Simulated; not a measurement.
# Geometry relaxation, with input and output: Hg

System: Hg (Im-3m, 1 atom in the cell).
Method: DFT, PBE, PAW with the program's default frozen-core files, scalar-relativistic, no spin polarisation.

The structure was built on a prototype by a generator; it need not be a known phase. It belongs to a series of runs on one base structure; here: cell relaxed at zero pressure. Figures and captions count atoms from 1; the log counts them from 0 in places.

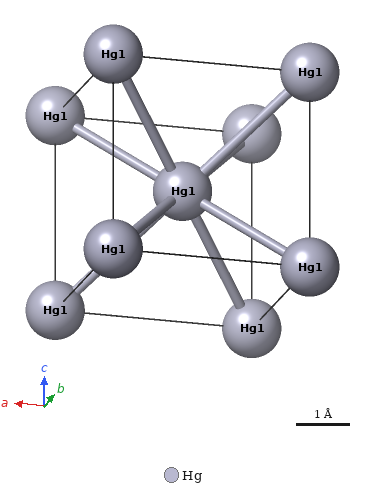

**Figure 1.** The input geometry (ball-and-stick view of the cell 2 times as large as that of the calculation, set on its symmetry axes, seen at an oblique angle; atoms are numbered from 1 in the order of the input). An atom can appear more than once, as a periodic image.

## Input
```yaml
crystal:
  lattice:
    - [-1.9475973037, 1.9475973037, 1.9475973037]
    - [1.9475973037, -1.9475973037, 1.9475973037]
    - [1.9475973037, 1.9475973037, -1.9475973037]
  atoms:
    - { symbol: Hg, position: [0.0, 0.0, 0.0] }
kpoints:
  mp_grid: { grid: [16, 16, 16] }
scf:
  occupations: { method: fermi_dirac, width: 0.05 }
hamiltonian:
  xc: pbe
  pseudopotentials: { kind: paw }
output:
  forces: true
  stress: true
  write_density: true
  write_potential: true
  elf: true
  volumetric_format: npy
relax:
  f_tol: 0.005
  max_steps: 40
  cell: {}
```

Run on 1 thread of Arm Neoverse V1, 24 GiB of memory available, shared host.

Run as:
```bash
dft run input.yaml --threads 1 --pin off --max-ram 3584MiB --backend cpu --events-out ev --progress --plain --runs-dir out
```

## Log
```
Engine: dft, aarch64-unknown-linux-gnu
Pseudopotentials: kind: paw
Pseudopotential: Hg, paw, valence charge 20, recommended cutoff 420 eV (normal), Hg.paw
Functional definition: PBE
  parameter kappa = 0.804
  parameter beta = 0.06672455060314922
  exchange = pbe_x(kappa = kappa, mu = beta*pi^2/3)
  correlation = pbe_c(beta = beta)
Crystal: 1 atoms, lattice volume = 29.550 Å³
Basis set: ecut = 420 eV, 603 PW (Γ), exchange–correlation on 48×48×48 points (8 copies of the dense FFT grid, shifted against one another)
Bands: 14, of which v1, the nominal top of the filled ones, is band 10 counted from 1 (9 counted from 0)
Symmetry: 48 space group operations
Space group: Im-3m (ITA 229), of the structure as read, at distance tolerance 3.1e-5 Å
k-points: 145 of 4096
Non-local potential: Hg, projectors of the file, l = 0: 3, l = 1: 2, l = 2: 2, l = 3: 1
PAW form: soft (Blöchl's): semilocal exchange-correlation on the pseudo side does not see the compensation charge
PAW one-centre angular grid: Hg, 590 points (default); XC on 64 Gauss nodes
Initial density: superposition of atomic densities (neutral atoms: chi_scale 0, normalization atom), corrected by the library's trained network
Initial wavefunctions: pseudopotential atomic-orbital guess
Functional: x = pbe(κ = 0.804, μ = 0.2195149727645171), c = pbe(β = 0.06672455060314922)
SCF iter   1: F=—  HF=-13813.454119 eV  |F-HF|=—  |Δ(HF+E_count)|=         —  Δρ=1.09e-3  dr2=4.12e-4  ethr=1.77e-3  ⟨swp⟩=5.7  Hψ=10792  notcnv=0
preconditioner: auto → Kerker (q_TF=auto, 2.556 Å⁻¹)  [metal: Δε(μ)=0.046 eV  Ē_g=13.648 eV  σ=0.050 eV  W_gap=0.22  n_scr=12 (ndim 8)  ℏωp=23.7 eV  f_vac=0.000  D(μ)=0.28/eV (n_scr^D=0)]
SCF iter   2: F=—  HF=-13813.454477 eV  |F-HF|=—  |Δ(HF+E_count)|=   3.58e-4  Δρ=6.89e-4  dr2=1.79e-4  ethr=2.06e-6  ⟨swp⟩=2.1  Hψ=4122  notcnv=0
SCF iter   3: F=—  HF=-13813.454476 eV  |F-HF|=—  |Δ(HF+E_count)|=   4.05e-7  Δρ=1.89e-4  dr2=7.67e-6  ethr=8.97e-7  ⟨swp⟩=2.0  Hψ=2833  notcnv=0
SCF iter   4: F=—  HF=-13813.454479 eV  |F-HF|=—  |Δ(HF+E_count)|=   2.35e-6  Δρ=5.76e-5  dr2=1.31e-6  ethr=3.83e-8  ⟨swp⟩=2.6  Hψ=3227  notcnv=0
iter 5 did not close the SCF: its close was put off for the readings that it lacked (scf_convergence_deferred on its scf_iter line)
SCF iter   5: F=-13813.454479 eV  HF=-13813.454479 eV  |F-HF|=4.12e-8  |Δ(HF+E_count)|=   2.50e-7  Δρ=1.31e-5  dr2=3.97e-8  ethr=6.53e-9  ⟨swp⟩=2.0  Hψ=2899  notcnv=0
SCF iter   6: F=-13813.454479 eV  HF=-13813.454479 eV  |F-HF|=4.19e-9  |Δ(HF+E_count)|=   5.03e-8  Δρ=3.55e-6  dr2=2.62e-9  ethr=1.99e-10  ⟨swp⟩=5.0  Hψ=10638  notcnv=0
SCF 1 converged in 6 iterations: F = -13813.454479 eV  dr2 = 2.62e-9
  greatest PAW one-centre occupation: 1.000 electrons in one spin orbital (limit 2), on the Hg atom at site 0 (counted from 0), in its partial waves of l = 0
relax step   1: F+E_penalty+E_count = -13813.45447914 eV  Δ(F+E_penalty+E_count) = +0.000e0 eV  max|allowed force component| = 0.000e0 eV/Å  Δτ_max = 0.0000 Å  P = +0.005 GPa  Ω = 29.550 Å³  (6 SCF iters, dr2 threshold 1.00e-7 eV, accepted)
Initial density: handed on by an earlier stage of this run
Initial wavefunctions: pseudopotential atomic-orbital guess (no wavefunctions were taken with the density)
iter 1 solved again at ethr=1.42e-9 eV; its pass at ethr=3.10e-3 eV (dr2=2.84e-7 eV) is discarded
SCF iter   1: F=—  HF=-13813.454479 eV  |F-HF|=—  |Δ(HF+E_count)|=         —  Δρ=3.56e-6  dr2=2.62e-9  ethr=1.42e-9  ⟨swp⟩=4.3  Hψ=17802  notcnv=0
preconditioner: auto → Kerker (q_TF=auto, 2.556 Å⁻¹)  [metal: Δε(μ)=0.047 eV  Ē_g=13.636 eV  σ=0.050 eV  W_gap=0.22  n_scr=12 (ndim 8)  ℏωp=23.7 eV  f_vac=0.000  D(μ)=0.28/eV (n_scr^D=0)]
SCF iter   2: F=—  HF=-13813.454479 eV  |F-HF|=—  |Δ(HF+E_count)|=   3.09e-8  Δρ=2.42e-6  dr2=1.27e-9  ethr=1.31e-11  ⟨swp⟩=2.0  Hψ=2540  notcnv=0
SCF iter   3: F=—  HF=-13813.454479 eV  |F-HF|=—  |Δ(HF+E_count)|=   2.26e-9  Δρ=2.93e-7  dr2=2.96e-11  ethr=6.33e-12  ⟨swp⟩=2.0  Hψ=2886  notcnv=0
SCF iter   4: F=-13813.454479 eV  HF=-13813.454479 eV  |F-HF|=3.64e-12  |Δ(HF+E_count)|=  1.09e-11  Δρ=1.28e-7  dr2=5.88e-12  ethr=1.00e-12  ⟨swp⟩=5.4  Hψ=8394  notcnv=0
SCF 2 converged in 4 iterations: F = -13813.454479 eV  dr2 = 5.88e-12
relax step   2: F+E_penalty+E_count = -13813.45447914 eV  Δ(F+E_penalty+E_count) = -5.493e-10 eV  max|allowed force component| = 0.000e0 eV/Å  Δτ_max = 0.0000 Å  P = +0.005 GPa  Ω = 29.550 Å³  stress off target by 5.46e-3 GPa  SCF on the basis re-selected at this cell (its energy is not comparable with the rows above)  (4 SCF iters)
```

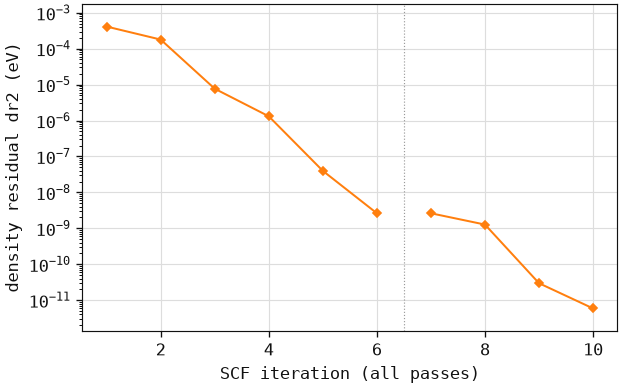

**Figure 2.** Convergence of the self-consistent field: density residual dr2 against the SCF iteration. The dotted lines part the SCF passes of the relaxation: geometry steps, rejected trials and re-solves on a re-selected basis. The passes take 6 and 4 iterations.

```
basis re-selected at this cell: Δ(F+E_penalty+E_count) = -5.493e-10 eV, ΔP = +0.000 GPa vs the last step (what re-selecting the basis moved, of the pressure what is left beyond the Pulay correction that the steps carried, after the strain that the cell walked since its last selection, with what the two solves' SCF thresholds leave and, on support functions, any second-order correction that the steps lacked; it is no measure of the basis error at this ecutwfc). This SCF's stress stands 5.46e-3 GPa from its target on what of the cell is left free (relax.cell.stress_tol is 5.00e-2 GPa) and its largest allowed force component is 0.00e0 eV/Å (relax.f_tol is 5.00e-3 eV/Å): within both
SCF converged after 4 iterations
Free energy (F): -13813.454479 eV
Harris-Foulkes:  -13813.454479 eV  (|F-HF|=3.64e-12)
Internal energy: -13813.452304 eV  (E = F + TS)
E sigma→0 (E₀):  -13813.453392 eV
Entropy (-TS):   -0.002175 eV (-2.175 meV/atom)
Fermi energy:    10.792932 eV
--- Per-component energies (eV) ---
  E_band       = -456.238281
  E_kinetic    = 604.679223
  E_local      = -2841.215918  (includes V_loc(G=0)·N_el)
  E_nonlocal   = 72.765954
  E_hartree    = 1206.958703
  E_xc         = -220.282919
  E_vxc        = -261.960703  (∫ρ·V_xc dr)
  E_paw        = -9945.675165  (= ΣΔE_a)
  E_vpaw       = -444.425038  (= ΣTr[D̂ρ^β])
  E_aug_tail   = 0.000917  (compensation charges beyond the density's cutoff)
  E_ewald      = -2690.683099
  E_smearing   = -0.002175  (= −TS)
  E_closure    = 0.000000  (closes the sum)
  Σ components = -13813.454479   (vs F -13813.454479, Δ=0.00e0)
--- Forces (eV/Å), atoms counted from 1 ---
  atom   1  Hg     0.00000000    -0.00000000     0.00000000
  max |Σ_I F_I| component: 9.53e-31 eV/Å
--- Stress (GPa, compression-positive) ---
        0.005465      -0.000000       0.000000
       -0.000000       0.005465       0.000000
       -0.000000       0.000000       0.005465
  P = ⅓ Tr σ = 0.0055 GPa (0.055 kbar)
--- Band table (eV; the first three rows and the last of 145) ---
  k-point 0: bands = ["-103.4410", "-51.8822", "-51.8822", "-51.8822", "3.4636", "4.3682", "4.3682", "4.3682", "4.9416", "4.9416", "24.2822", "24.2822", "24.2822", "24.8001"]
  k-point 1: bands = ["-103.4409", "-51.8827", "-51.8824", "-51.8822", "3.5505", "4.3572", "4.3748", "4.4014", "4.9299", "4.9419", "23.2608", "23.9390", "23.9927", "24.5956"]
  k-point 2: bands = ["-103.4409", "-51.8841", "-51.8830", "-51.8822", "3.7889", "4.3260", "4.4122", "4.4972", "4.9019", "4.9430", "21.2354", "23.1202", "23.2383", "24.2980"]
  k-point 144: bands = ["-103.4403", "-51.8931", "-51.8931", "-51.8931", "3.9582", "3.9582", "5.2548", "5.2548", "5.2548", "12.5589", "14.5722", "14.5722", "14.5722", "19.8619"]
--- Relaxed structure (1 steps of the walk, 1 accepted, 1 SCFs on fresh bases) ---
  F+E_penalty+E_count = -13813.45447914 eV   max|allowed force component| = 0.000e0 eV/Å   (the final SCF, on the basis selected at the relaxed cell)
  cell:  # Å, volume = 29.5500 Å³
    - [-1.9475973037, 1.9475973037, 1.9475973037]
    - [1.9475973037, -1.9475973037, 1.9475973037]
    - [1.9475973037, 1.9475973037, -1.9475973037]
  atoms:
    - { symbol: Hg, position: [0.0, 0.0, 0.0] }
```

## File rho_z.tsv
```
# z_ang	rho[e/angstrom^3]
# format = dft-planar-average/11
# lattice	-1.947597304	1.947597304	1.947597304
# lattice	1.947597304	-1.947597304	1.947597304
# lattice	1.947597304	1.947597304	-1.947597304
# sites	1
# site	80	0.000000000	0.000000000	0.000000000
0.000000	1.718169e0
0.140556	1.651782e0
0.281111	1.469486e0
0.421667	1.212792e0
0.562223	9.304414e-1
0.702779	6.652376e-1
0.843334	4.473332e-1
0.983890	2.920239e-1
1.124446	1.969462e-1
1.265002	1.434359e-1
1.405557	1.122440e-1
1.546113	9.564187e-2
1.686669	9.075646e-2
1.827224	9.564187e-2
1.967780	1.122440e-1
2.108336	1.434359e-1
2.248892	1.969462e-1
2.389447	2.920239e-1
2.530003	4.473332e-1
2.670559	6.652376e-1
2.811115	9.304414e-1
2.951670	1.212792e0
3.092226	1.469486e0
3.232782	1.651782e0
```

## Trajectory as extended XYZ (Å, eV, eV/Å), 2 frames, from step=1 to step=2
```
1
Lattice="-1.9476 1.9476 1.9476 1.9476 -1.9476 1.9476 1.9476 1.9476 -1.9476" Properties=species:S:1:pos:R:3:forces:R:3 step=1 energy=-13813.45448 pressure_GPa=0.01
Hg    0.0000    0.0000    0.0000    0.0000   0.0000   0.0000
1
Lattice="-1.9476 1.9476 1.9476 1.9476 -1.9476 1.9476 1.9476 1.9476 -1.9476" Properties=species:S:1:pos:R:3:forces:R:3 step=2 energy=-13813.45448 pressure_GPa=0.01
Hg    0.0000    0.0000    0.0000    0.0000   0.0000   0.0000
```

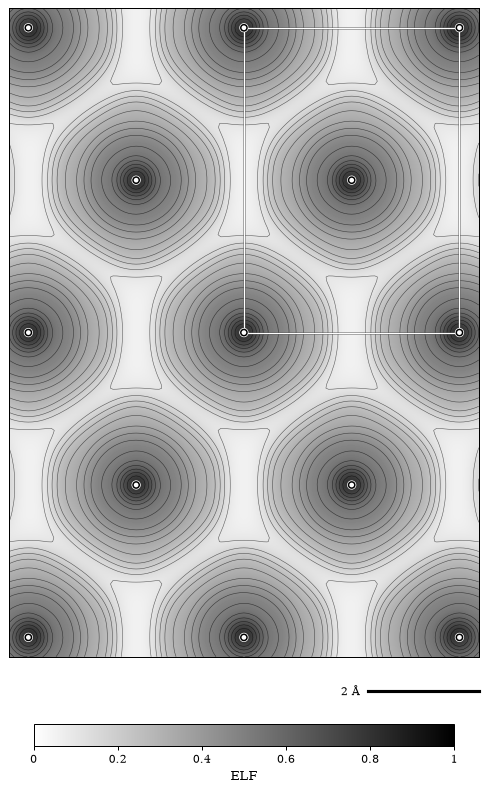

**Figure 3.** ELF on the (101̄) plane of the conventional cell. Circles mark the nuclei in the plane (Hg). Atoms in the plane: Hg. The strong features right at Hg lie inside the PAW spheres (semicore, d or f shells) and say nothing about bonding. The plotted fields are those of the smooth pseudo-waves, so they aren't physical inside the PAW spheres.

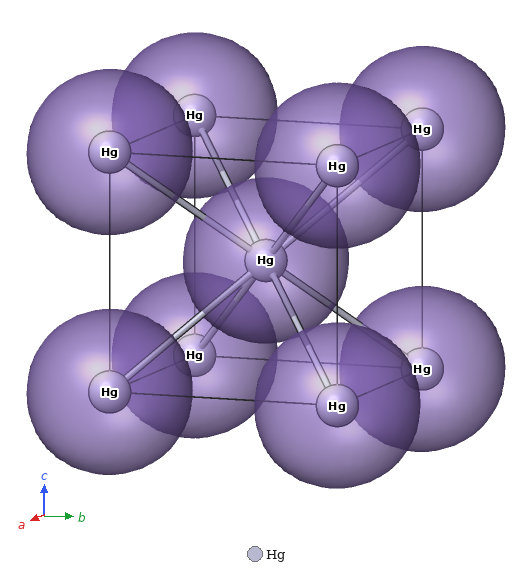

**Figure 4.** Isosurface of the valence electron density at 0.2 e/Å³ (purple), seen slightly off an axis. Sticks mark near contacts. The outline is the cell set on symmetry axes. At this value the density breaks into separate islands; it holds about 90 % of the electrons treated as valence (semicore included). It is pinched off along the Hg–Hg (3.37 Å) contacts. On the grid the lowest density along these lines, outside the cores, is 0.11 e/Å³ (Hg–Hg, 3.37 Å).

## Key numbers

| quantity | value |
| --- | --- |
| outcome | converged |
| space group (tolerance 0.01 Å) | Im-3m (229) |
| electrons treated | 20 |
| free energy | −13813.4545 eV |
| Fermi energy | 10.793 eV |
| pressure | 0.01 GPa |
| final volume | 29.55 Å³ |
| largest force (length of the vector) at the end | under 0.001 eV/Å |
| final cell | a = 3.373 Å, b = 3.373 Å, c = 3.373 Å, α = 109.47°, β = 109.47°, γ = 109.47° |
| wall time | 5.9 s |
| peak memory | 0.34 GiB |

Spin–orbit coupling is left out, which matters for Hg.
